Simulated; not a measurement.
System: Al₂InAs₃, space group P3m1 (No. 156) (cell built by us, not taken from a database).

The given structure:
```yaml
crystal:
  lattice:
    - [4.15523, 0.00000, 0.00000]
    - [-2.07761, 3.59853, 0.00000]
    - [0.00000, 0.00000, 10.18977]
  atoms:
    - { symbol: Al, position: [0.00000, 0.00000, 0.00678] }
    - { symbol: Al, position: [0.66667, 0.33333, 0.32719] }
    - { symbol: In, position: [0.33333, 0.66667, 0.66495] }
    - { symbol: As, position: [0.00000, 0.00000, 0.76488] }
    - { symbol: As, position: [0.33333, 0.66667, 0.40300] }
    - { symbol: As, position: [0.66667, 0.33333, 0.08320] }
```

Computed with an electronic-structure code: elastic stress-strain coefficients at zero temperature from small strains of the given cell, Voigt order xx yy zz yz xz xy, Cartesian axes of the cell vectors; plane waves with PAW datasets, Γ-centred k mesh. Level: PBE, no spin polarisation.

- wave cutoff: 420 eV
- k mesh: 6×6×4
- occupations: fixed
- ions: relaxed
- strain amplitude: 0.002

What does the calculation give for the Young's modulus as a surface whose radius and colour give its value in each direction?

Over all directions E runs from 62 to 108 GPa, a ratio of 1.75. E is 90 GPa along x, 90 GPa along y and 108 GPa along z, and 90 GPa along the body diagonal x + y + z. The Hill averages are K = 60 GPa and G = 34 GPa, Poisson's ratio 0.26; K/G = 1.76.

Stiffness matrix C (GPa), Voigt order:
```json
{"": "xx", "xx": "111.1", "yy": "37.1", "zz": "30.8", "yz": "9.5", "xz": "0.0", "xy": "0.0"}
{"": "yy", "xx": "37.1", "yy": "111.1", "zz": "30.8", "yz": "-9.5", "xz": "0.0", "xy": "0.0"}
{"": "zz", "xx": "30.8", "yy": "30.8", "zz": "120.8", "yz": "0.0", "xz": "0.0", "xy": "0.0"}
{"": "yz", "xx": "9.5", "yy": "-9.5", "zz": "0.0", "yz": "29.8", "xz": "0.0", "xy": "0.0"}
{"": "xz", "xx": "0.0", "yy": "0.0", "zz": "0.0", "yz": "0.0", "xz": "29.8", "xy": "9.5"}
{"": "xy", "xx": "0.0", "yy": "0.0", "zz": "0.0", "yz": "0.0", "xz": "9.5", "xy": "37.0"}
```

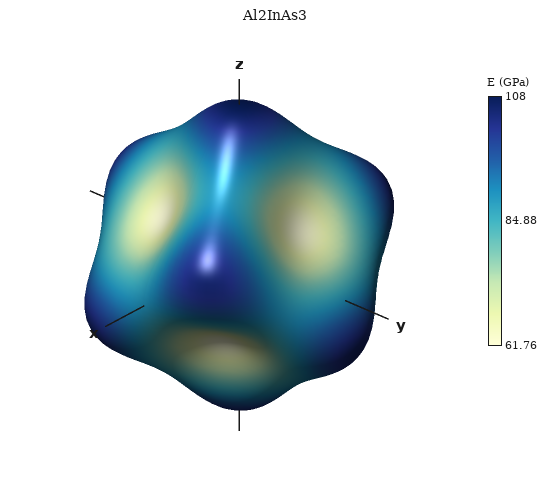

Cost: the PBE elastic-constant run behind this (6 atoms in its input) needed 5.1 min (wall time) on 4 threads of Arm Neoverse V1, with a peak memory of 0.72 GiB. Launch command: `dft run input.yaml --threads 4 --pin off --max-ram 8192MiB --backend cpu --events-out ev --progress --plain --runs-dir out`. The host was shared, and the program was a development build.
